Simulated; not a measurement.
# Ge: a changed input and its effect

System: Ge (1 atom in the cell).
Method of run 1: DFT, RPBE, plane waves (420 eV) with PAW, scalar-relativistic, no spin polarisation.

Text and figures count atoms from 1; the logs count them from 0 in places.

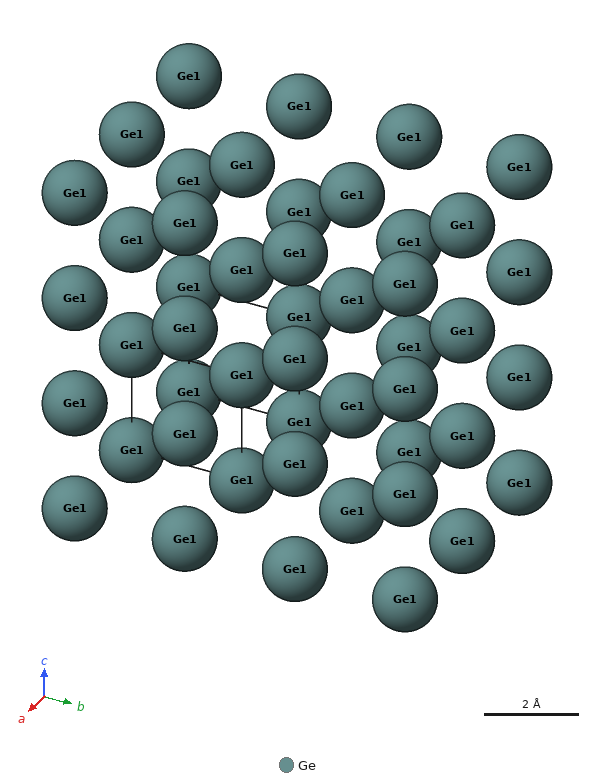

Fig. 1: The structure (spheres-only view of the cell of the calculation, repeated 2 × 3 × 3, seen at an oblique angle; atoms are numbered from 1 in the order of the input).

**Input file, run 1**
```yaml
crystal:
  lattice:
    - [2.6615416611, 0.0, 0.0]
    - [0.0, 2.6615416611, 0.0]
    - [0.0, 0.0, 2.6615416611]
  atoms:
    - { symbol: Ge, position: [0.0, 0.0, 0.0] }
hamiltonian:
  xc: rpbe
  pseudopotentials:
    kind: paw
    paw:
      Ge: "pseudopotentials/Ge.paw"
basis:
  ecutwfc: 420
  fft_grid_basis: typed
kpoints:
  mp_grid: { grid: [13, 13, 13], shift: [0, 0, 0] }
magnetization:
  spin_polarized: false
scf:
  occupations: { method: fermi_dirac, width: 0.1 }
  lower_state_search: "off"
output:
  stress: true
```

Hardware: 2 threads of Arm Neoverse V1, 24 GiB of memory available, shared host.

**Output, shortened to warnings, some set-up lines, iterations and results (run 1)**
```
Basis set: ecut = 420 eV, 365 PW (Γ)
Symmetry: 48 space group operations
k-points: 84 of 2197
Initial density: superposition of atomic densities (neutral atoms: chi_scale 0, normalization atom), corrected by the library's trained network
[...]
SCF iter   1: F=—  HF=-4300.424040 eV  |F-HF|=—  |Δ(HF+E_count)|=         —  Δρ=2.08e-3  dr2=4.06e-4  ethr=1.77e-3  ⟨swp⟩=5.0  Hψ=5337  notcnv=0
SCF iter   2: F=—  HF=-4300.423632 eV  |F-HF|=—  |Δ(HF+E_count)|=   4.08e-4  Δρ=9.72e-4  dr2=2.25e-4  ethr=2.90e-6  ⟨swp⟩=2.0  Hψ=2075  notcnv=0
SCF iter   3: F=—  HF=-4300.423627 eV  |F-HF|=—  |Δ(HF+E_count)|=   5.36e-6  Δρ=4.31e-4  dr2=3.20e-5  ethr=1.61e-6  ⟨swp⟩=2.0  Hψ=1376  notcnv=0
SCF iter   4: F=—  HF=-4300.423637 eV  |F-HF|=—  |Δ(HF+E_count)|=   1.05e-5  Δρ=3.47e-5  dr2=1.52e-7  ethr=2.28e-7  ⟨swp⟩=2.0  Hψ=1083  notcnv=0
SCF iter   5: F=-4300.423638 eV  HF=-4300.423638 eV  |F-HF|=8.43e-9  |Δ(HF+E_count)|=   4.53e-7  Δρ=7.23e-6  dr2=4.04e-9  ethr=1.08e-9  ⟨swp⟩=3.0  Hψ=1528  notcnv=0
SCF iter   6: F=-4300.423638 eV  HF=-4300.423638 eV  |F-HF|=4.73e-11  |Δ(HF+E_count)|=   2.89e-9  Δρ=4.50e-7  dr2=1.86e-11  ethr=2.88e-11  ⟨swp⟩=1.0  Hψ=2763  notcnv=0
SCF 1 converged in 6 iterations: F = -4300.423638 eV  dr2 = 1.86e-11
SCF converged after 6 iterations
Free energy (F): -4300.423638 eV
Harris-Foulkes:  -4300.423638 eV  (|F-HF|=4.73e-11)
Internal energy: -4300.409625 eV  (E = F + TS)
E sigma→0 (E₀):  -4300.416631 eV
Entropy (-TS):   -0.014013 eV (-14.013 meV/atom)
Fermi energy:    10.998874 eV
--- Per-component energies (eV) ---
  E_band       = -113.659630
  E_kinetic    = 111.004415
  E_local      = -2179.540948  (includes V_loc(G=0)·N_el)
  E_nonlocal   = 416.336990
  E_hartree    = 955.547205
  E_xc         = -75.798362
  E_vxc        = -64.666531  (∫ρ·V_xc dr)
  E_paw        = -2023.425266  (= ΣΔE_a)
  E_vpaw       = -307.888309  (= ΣTr[D̂ρ^β])
  E_aug_tail   = 0.000287  (compensation charges beyond the density's cutoff)
  E_ewald      = -1504.352040
  E_core_change = -0.181906  (= ΣΔE_core)
  E_smearing   = -0.014013  (= −TS)
  E_closure    = -0.000000  (closes the sum)
  Σ components = -4300.423638   (vs F -4300.423638, Δ=0.00e0)
--- Stress (GPa, compression-positive) ---
        6.216288       0.000000       0.000000
        0.000000       6.216288      -0.000000
        0.000000      -0.000000       6.216288
  P = ⅓ Tr σ = 6.2163 GPa (62.163 kbar)
```

The input of run 2 differs as follows (lines with − go, lines with + come):
```diff
-    - [2.6615416611, 0.0, 0.0]
-    - [0.0, 2.6615416611, 0.0]
-    - [0.0, 0.0, 2.6615416611]
+    - [2.8076647184, 0.0, 0.0]
+    - [0.0, 2.8076647184, 0.0]
+    - [0.0, 0.0, 2.8076647184]
```

How does run 2 compare with run 1?

With the same functional and potentials, run 2 lies 5.7 meV per atom lower. The pressure goes from 6.22 to −4.10 GPa. The volume per atom goes from 18.85 to 22.13 Å³. The number of SCF iterations is the same. The plane waves at Γ go from 365 to 461.

**Output, shortened to warnings, some set-up lines, iterations and results (run 2)**
```
Basis set: ecut = 420 eV, 461 PW (Γ)
Symmetry: 48 space group operations
k-points: 84 of 2197
Initial density: superposition of atomic densities (neutral atoms: chi_scale 0, normalization atom), corrected by the library's trained network
[...]
SCF iter   1: F=—  HF=-4300.429792 eV  |F-HF|=—  |Δ(HF+E_count)|=         —  Δρ=2.27e-3  dr2=4.11e-4  ethr=1.77e-3  ⟨swp⟩=5.2  Hψ=5289  notcnv=0
SCF iter   2: F=—  HF=-4300.429375 eV  |F-HF|=—  |Δ(HF+E_count)|=   4.17e-4  Δρ=8.02e-4  dr2=1.57e-4  ethr=2.93e-6  ⟨swp⟩=2.0  Hψ=2120  notcnv=0
SCF iter   3: F=—  HF=-4300.429358 eV  |F-HF|=—  |Δ(HF+E_count)|=   1.75e-5  Δρ=4.36e-4  dr2=2.90e-5  ethr=1.12e-6  ⟨swp⟩=2.3  Hψ=1526  notcnv=0
SCF iter   4: F=—  HF=-4300.429363 eV  |F-HF|=—  |Δ(HF+E_count)|=   4.99e-6  Δρ=1.40e-4  dr2=2.62e-6  ethr=2.07e-7  ⟨swp⟩=1.5  Hψ=963  notcnv=0
SCF iter   5: F=-4300.429363 eV  HF=-4300.429363 eV  |F-HF|=1.10e-8  |Δ(HF+E_count)|=   7.98e-7  Δρ=1.99e-5  dr2=4.69e-8  ethr=1.87e-8  ⟨swp⟩=2.0  Hψ=1079  notcnv=0
SCF iter   6: F=-4300.429363 eV  HF=-4300.429363 eV  |F-HF|=4.18e-11  |Δ(HF+E_count)|=   2.34e-8  Δρ=1.60e-6  dr2=4.23e-10  ethr=3.35e-10  ⟨swp⟩=2.0  Hψ=2951  notcnv=0
SCF 1 converged in 6 iterations: F = -4300.429363 eV  dr2 = 4.23e-10
SCF converged after 6 iterations
Free energy (F): -4300.429363 eV
Harris-Foulkes:  -4300.429363 eV  (|F-HF|=4.18e-11)
Internal energy: -4300.413724 eV  (E = F + TS)
E sigma→0 (E₀):  -4300.421544 eV
Entropy (-TS):   -0.015639 eV (-15.639 meV/atom)
Fermi energy:    8.724029 eV
--- Per-component energies (eV) ---
  E_band       = -142.990099
  E_kinetic    = 108.824437
  E_local      = -2304.383881  (includes V_loc(G=0)·N_el)
  E_nonlocal   = 415.341070
  E_hartree    = 1003.512848
  E_xc         = -74.738083
  E_vxc        = -63.176730  (∫ρ·V_xc dr)
  E_paw        = -2022.729564  (= ΣΔE_a)
  E_vpaw       = -306.621466  (= ΣTr[D̂ρ^β])
  E_aug_tail   = 0.000386  (compensation charges beyond the density's cutoff)
  E_ewald      = -1426.059031
  E_core_change = -0.181906  (= ΣΔE_core)
  E_smearing   = -0.015639  (= −TS)
  E_closure    = -0.000000  (closes the sum)
  Σ components = -4300.429363   (vs F -4300.429363, Δ=0.00e0)
--- Stress (GPa, compression-positive) ---
       -4.096055       0.000000       0.000000
        0.000000      -4.096055      -0.000000
        0.000000      -0.000000      -4.096055
  P = ⅓ Tr σ = -4.0961 GPa (-40.961 kbar)
```

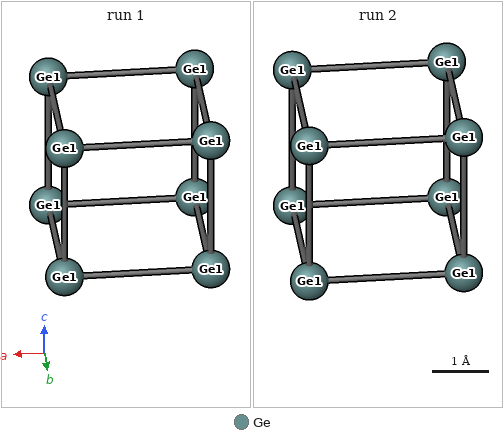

Fig. 2: The two input geometries at one scale (ball-and-stick view of the cell of the calculation, seen at an oblique angle). No atom moves by more than 0.005 Å relative to the cell. Cell: a = b = c 2.662 → 2.808 Å (+5.5 %). Volume +17.4 %. Among the contacts that change: Ge1–Ge1 2.662 → 2.808 Å.

**The two runs side by side**

| quantity | run 1 | run 2 |
| --- | --- | --- |
| outcome | converged | converged |
| free energy per atom (eV) | −4300.4236 | −4300.4294 |
| energy per atom, smearing taken to zero (eV) | −4300.4166 | −4300.4215 |
| pressure (GPa) | 6.22 | −4.10 |
| volume per atom (Å³) | 18.85 | 22.13 |
| SCF iterations | 6 | 6 |
| irreducible k-points | 84 | 84 |
| plane waves at Γ | 365 | 461 |
| wall time (shared host) | 0.71 s | 0.73 s |

For run 1: The cell is under a pressure of 6.2 GPa at this level, so it is not at its volume of zero pressure.
